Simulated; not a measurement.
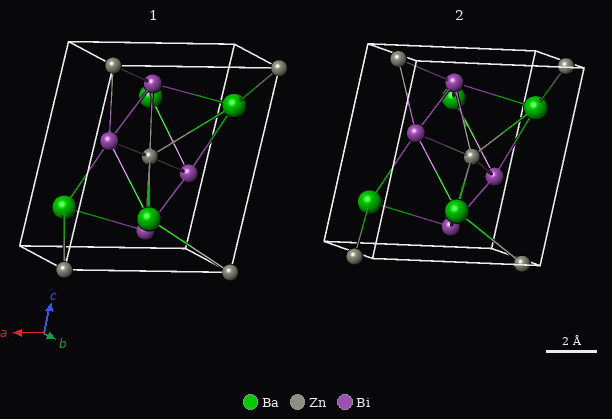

Two geometries of a crystal of Ba₂ZnBi₂ (built on the K2PdO2-71 type type), drawn at one scale. One is the start of a relaxation, the other its converged end. The picture is a ball-and-stick view of the cell of the calculation, reduced to other axes, seen from a free direction. Lengths and directions refer to the drawn axes.

Computed with an electronic-structure code, DFT, PBEsol, plane waves, PAW. Set-up: plane-wave cutoff 420 eV; k-point mesh 4 × 4 × 4; occupations fermi dirac; smearing width 0.05 eV; no spin polarisation; cell and atoms relaxed; force threshold 0.01 eV/Å; at most 120 steps.

Which of the two is the end point?

Structure 2 is the relaxed one. Case: shaken. The largest move relative to the cell is that of a Zn atom, 0.85 Å along [1 −1 0]. By element the largest moves are Zn 0.85 Å, Ba 0.12 Å, Bi 0.11 Å. Cell: a 6.687 → 6.751 Å (+1.0 %), b 6.718 → 6.751 Å (+0.5 %), c 8.599 → 8.225 Å (−4.3 %), α 105.1° → 100.6°, β 103.2° → 100.6°, γ 100.7° → 103.0°. Volume −0.4 %. Some distances before and after: Ba–Zn 3.930 → 4.806 Å, Ba–Zn 3.980 → 4.806 Å, Ba–Zn 4.128 → 3.484 Å, Ba–Zn 4.106 → 3.484 Å. The space group (tolerance 0.01 Å) goes from P1 (No. 1) to C2/c (No. 15). After 9 accepted moves (12 points after the start) the energy has fallen by 0.427 eV per cell of the calculation. The largest force component goes from 0.16 to 0.0042 eV/Å. The pressure goes from −0.39 to 0.01 GPa. The line search rejected the trial steps at points 7, 9 of the run, counted from 0. The SCF was repeated once at an unchanged geometry on a basis and grid sized afresh for the cell, which shifted the energy by 0.1 meV per cell of the calculation at most. The run took 11 min on 2 threads of Arm Neoverse V2, with other jobs on the host, peak memory 1.3 GiB.
